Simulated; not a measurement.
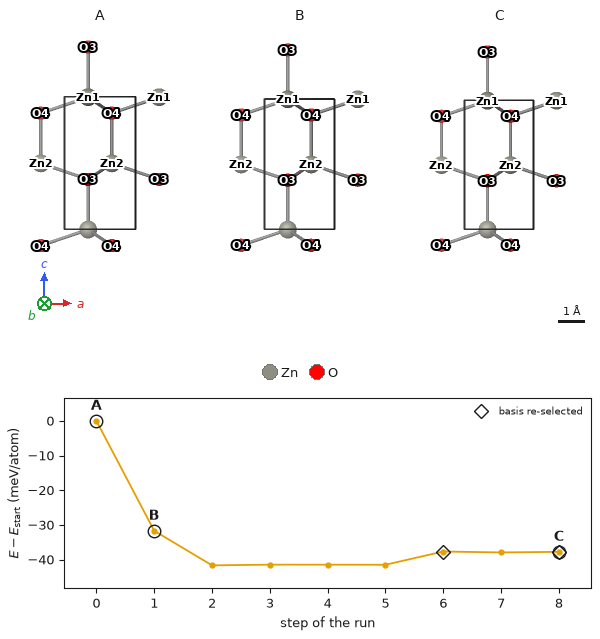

Frames of a relaxation of crystalline ZnO (built on the wurtzite type), marked on the history of the run. Style: ball-and-stick. Shown: the cell of the calculation, along the b axis.

Computed with an electronic-structure code, DFT, LDA, plane waves, PAW.

Input
```yaml
crystal:
  lattice:
    - [3.2793887296, 0.0, 0.0]
    - [-1.6396943649, 2.8400339487, 0.0]
    - [0.0, 0.0, 5.2939075206]
  atoms:
    - { symbol: Zn, position: [0.3333333333, 0.6666666667, -0.0020276136] }
    - { symbol: Zn, position: [0.6666666667, 0.3333333333, 0.4979723864] }
    - { symbol: O, position: [0.3333333333, 0.6666666667, 0.3770276136] }
    - { symbol: O, position: [0.6666666667, 0.3333333333, 0.8770276136] }
kpoints:
  mp_grid: { grid: [12, 12, 4] }
hamiltonian:
  xc: lda
scf:
  occupations: { method: fermi_dirac, width: 0.02 }
relax:
  f_tol: 0.005
  cell: {}
```

Command:
```bash
dft run input.yaml --threads 4 --pin off --max-ram 7372MiB --backend cpu --events-out ev --progress --plain --runs-dir out
```

Question: What happens along the run?

Answer: The energy falls by 37.8 meV per atom in 6 accepted moves (8 points after the start). Largest force component: 0.0029 eV/Å at the start, under 0.0001 eV/Å at the end. Pressure: −11.25 GPa at the start and −0.02 GPa at the end. At 2 points the geometry stayed and the basis and grid were re-selected for the new cell (energy shift of 3.8 meV per atom at most each time). No atom moves by more than 0.005 Å relative to the cell. The drawn cell changes as follows: a = b 3.279 → 3.187 Å (−2.8 %), c 5.294 → 5.153 Å (−2.7 %); the volume changes by −8.1 %. Near-neighbour distances that change, for instance: Zn1–O3 2.007 → 1.950 Å, Zn1–O4 1.999 → 1.944 Å. The space group stays P6_3mc (No. 186). The run took 12 s on 4 threads of Arm Neoverse V1, with other jobs on the host, peak memory 0.4 GiB. Energy changes below include the shifts from bases selected anew. From step 0 to 1: volume −4.4 %, energy −31.7 meV per atom. From step 1 to 8: volume −3.8 %, energy −6.1 meV per atom.
